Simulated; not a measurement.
## Band-structure calculation of SrTiO₃ (part 2 of 2)

SrTiO₃ (5 atoms in the cell); DFT, HSE06, plane waves, PAW, no spin polarisation; cutoff 420 eV, 4×4×4 k-mesh, fixed occupations. The structure was built on a prototype by a generator; it need not be a known phase. The geometry comes from this level: r2SCAN (a point of a series of strains). It belongs to a series of runs on one base structure; here: uniaxial_z strain -4.0%.

Output, continued
```
--- Stress (GPa, compression-positive) ---
        3.003520       0.000000       0.000000
        0.000000       3.003520       0.000000
        0.000000       0.000000      15.271615
  P = ⅓ Tr σ = 7.0929 GPa (70.929 kbar)
--- Band table (eV; the first three rows and the last of 18) ---
  k-point 0: bands = ["-51.0032", "-25.7058", "-25.6281", "-25.6281", "-24.9038", "-9.7679", "-8.7269", "-8.5427", "-5.6949", "-5.6949", "-5.6243", "6.2773", "6.2773", "6.5131", "8.1555", "8.1555", "8.2841", "9.1730", "9.1730", "9.1832", "12.9147", "12.9768", "12.9768", "15.4546", "15.7307"]
  k-point 1: bands = ["-51.0019", "-25.7795", "-25.6240", "-25.6240", "-24.8716", "-9.6635", "-8.6363", "-8.5128", "-5.6514", "-5.6514", "-5.3320", "5.4306", "6.2380", "6.2380", "7.3634", "7.3634", "7.7260", "7.7486", "8.8775", "8.8775", "13.0369", "14.3414", "14.3414", "15.4696", "17.1937"]
  k-point 2: bands = ["-51.0007", "-25.8500", "-25.6200", "-25.6200", "-24.8416", "-9.7680", "-8.4825", "-8.2404", "-5.6071", "-5.6071", "-5.0795", "4.2291", "6.3231", "6.3231", "6.5845", "6.5845", "6.8532", "7.2887", "8.7054", "8.7054", "13.1677", "15.4796", "15.5361", "15.5361", "18.3241"]
  k-point 17: bands = ["-50.9982", "-25.8211", "-25.6896", "-25.6896", "-24.8193", "-8.2078", "-8.1340", "-8.1340", "-6.0724", "-5.9859", "-5.9859", "4.1356", "4.6641", "5.0007", "5.2358", "5.2358", "5.6661", "9.4686", "9.5460", "9.5460", "15.9488", "16.1997", "16.1997", "18.2244", "18.4414"]
```

File bands.tsv
```
# k_distance	band_0	band_1	band_2	band_3	band_4	band_5	band_6	band_7	band_8	band_9	band_10	band_11	band_12	band_13	band_14	band_15	band_16	band_17	band_18	band_19	band_20	band_21	band_22	band_23	band_24
# fermi_ev = 9.545972
# lock_threshold_ev = 1e-6
# [0, 0, 0] at k_distance = 0.000000
# [0, 0.5, 0] at k_distance = 0.804124
# [0.5, 0.5, 0] at k_distance = 1.608248
# [0.5, 0.5, 0.5] at k_distance = 2.445877
# levels_relative_to = fermi_ev
# free_energy_ev = -7756.090753
# largest_residual_norms_ev = 8.163e-5 2.084e-4 2.136e-4 2.067e-4 7.496e-5 3.588e-4 3.898e-4 3.953e-4 3.817e-4 3.823e-4 3.612e-4 1.063e-3 1.930e-3 2.401e-3 1.718e-3 1.868e-3 1.530e-3 7.181e-4 1.961e-3 1.318e-3 2.077e-3 2.103e-3 2.025e-3 4.103e-4 1.092e-3
0.000000	-60.549158	-35.251802	-35.174081	-35.174081	-34.449792	-19.313835	-18.272878	-18.088717	-15.240894	-15.240894	-15.170263	-3.268676	-3.268676	-3.032922	-1.390478	-1.390478	-1.261880	-0.372996	-0.372996	-0.362741	3.368711	3.430813	3.430813	5.908653	6.184723
0.804124	-60.547938	-35.272333	-35.246955	-35.168977	-34.396006	-19.494358	-18.208997	-17.714229	-15.181055	-15.108502	-14.648742	-4.752404	-3.372498	-3.054059	-2.803699	-2.485855	-2.425785	-2.201311	-0.814233	-0.768363	3.615308	5.515393	5.543155	6.156188	8.600207
1.608248	-60.546722	-35.244898	-35.244898	-35.242099	-34.398420	-18.837859	-18.133346	-18.133346	-15.033918	-14.808454	-14.808454	-5.042806	-5.038098	-4.573385	-2.987257	-2.987257	-1.927365	-1.927365	-1.908756	-0.198441	5.533611	5.533611	6.118113	7.544210	9.833069
2.445877	-60.544181	-35.367110	-35.235617	-35.235617	-34.365261	-17.753774	-17.679967	-17.679967	-15.618401	-15.531841	-15.531841	-5.410412	-4.881849	-4.545244	-4.310157	-4.310157	-3.879851	-0.077350	0.000000	0.000000	6.402848	6.653764	6.653764	8.678443	8.895416
```

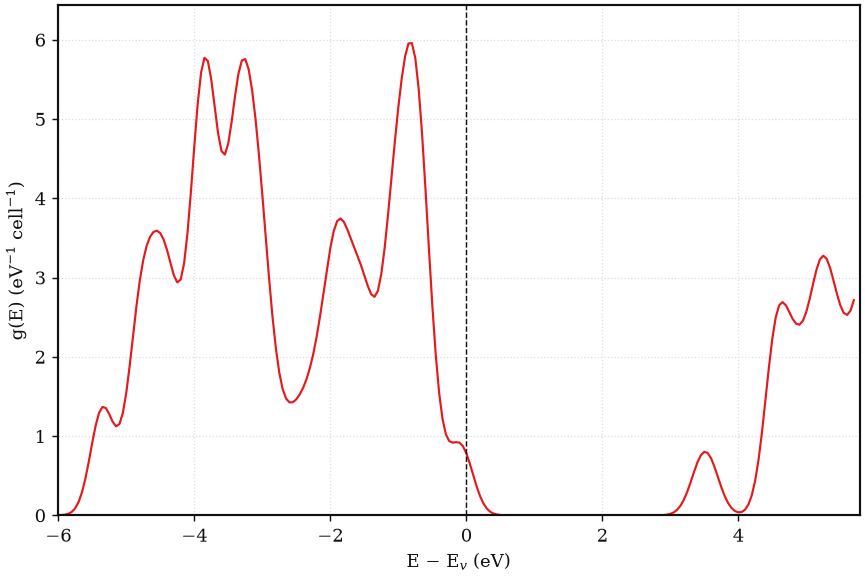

Figure 1. Density of states (the curve is built from the levels of the k mesh with Gaussians 0.4 eV wide, which also blur the band edges), with energies from the valence-band top. There is a gap of 3.37 eV on the k-point mesh. Small ripples come from the finite k-point mesh.

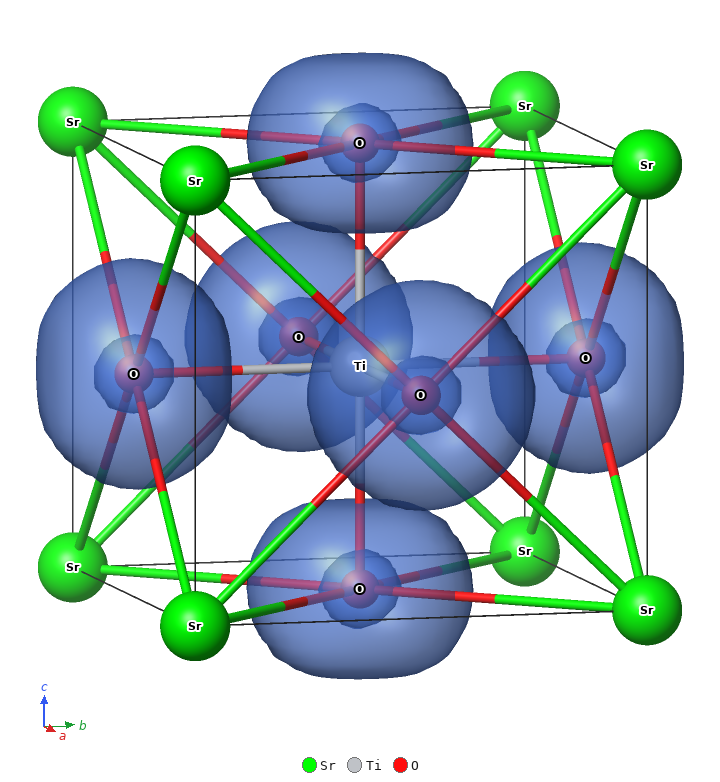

Figure 2. Isosurface of the ELF at 0.65 (blue), seen slightly off an axis. Core shells and regions of very low density are left out. Sticks mark near contacts. The outline is the cell set on symmetry axes. Along the contacts the grid gives the following. Ti–O (1.88 Å): the ELF is about 0.25 at the midpoint. Core electrons are frozen (PAW), so the fields are smoothed inside the atomic spheres.

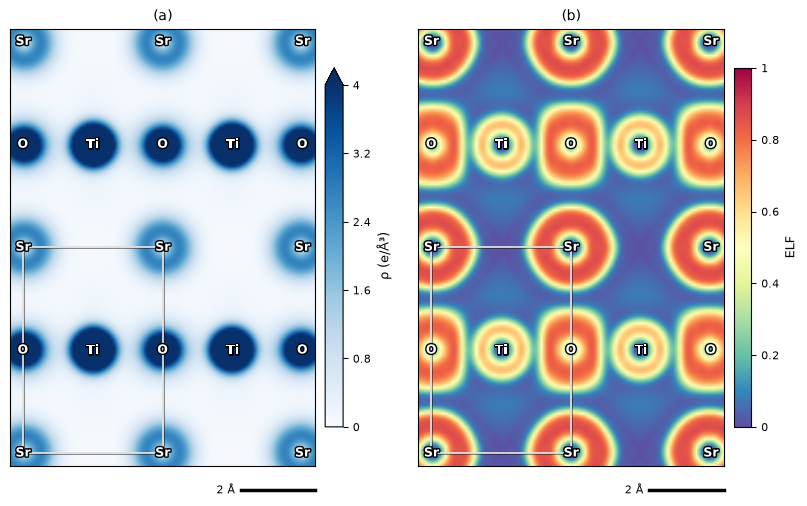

Figure 3. (a) valence pseudo-density; (b) electron localisation function on the (11̄0) plane of the conventional cell. Atoms in the plane: Sr, Ti and O. Ti–O (1.88 Å): ρ at the midpoint is about 0.86 e/Å³; the ELF is about 0.25 at the midpoint. Sr–O (2.76 Å): ρ at the midpoint is about 0.14 e/Å³; the ELF is about 0.05 at the midpoint, as expected for ionic bonding with no shared pair. Away from the nuclei the density in this plane falls to 0.04 e/Å³ at its lowest. The strong features right at Sr and Ti lie inside the PAW spheres (semicore, d or f shells) and say nothing about bonding.

The run was set up as follows.

The input
```yaml
crystal:
  lattice:
    - [3.9068515016, 0.0, 0.0]
    - [0.0, 3.9068515016, 0.0]
    - [0.0, 0.0, 3.7505774415]
  atoms:
    - { symbol: Sr, position: [0.0, 0.0, 0.0] }
    - { symbol: Ti, position: [0.5, 0.5, 0.5] }
    - { symbol: O, position: [0.5, 0.5, 0.0] }
    - { symbol: O, position: [0.5, 0.0, 0.5] }
    - { symbol: O, position: [0.0, 0.5, 0.5] }
kpoints:
  mp_grid: { grid: [4, 4, 4] }
  band_path:
    path: [[0.0, 0.0, 0.0], [0.0, 0.5, 0.0], [0.5, 0.5, 0.0], [0.5, 0.5, 0.5]]
    npoints: 1
hamiltonian:
  xc: hse06
scf:
  occupations: { method: fixed }
  n_extra_bands: 5
output:
  forces: true
  stress: true
  eigenvalues: true
  write_density: true
  write_potential: true
  elf: true
  volumetric_format: npy
```

Summary

- outcome: converged
- space group (tolerance 0.01 Å): P4/mmm (123)
- electrons treated: 40
- free energy: −7756.0908 eV
- Fermi energy: 9.546 eV
- gap on the k-point mesh: 3.37 eV
- pressure: 7.09 GPa
- largest force (length of the vector): under 0.001 eV/Å
- hardware: 1 × NVIDIA H100 80GB HBM3, 2 threads of AMD EPYC (Zen 3), 1656 GiB of memory available, shared host
- wall time: 32 s (CPU time 26 s)
- peak memory: 1.9 GiB

Remarks

The program warns: the exchange loop's threshold is looser than advised for the stress; the SCF threshold is looser than advised for the printed stress.
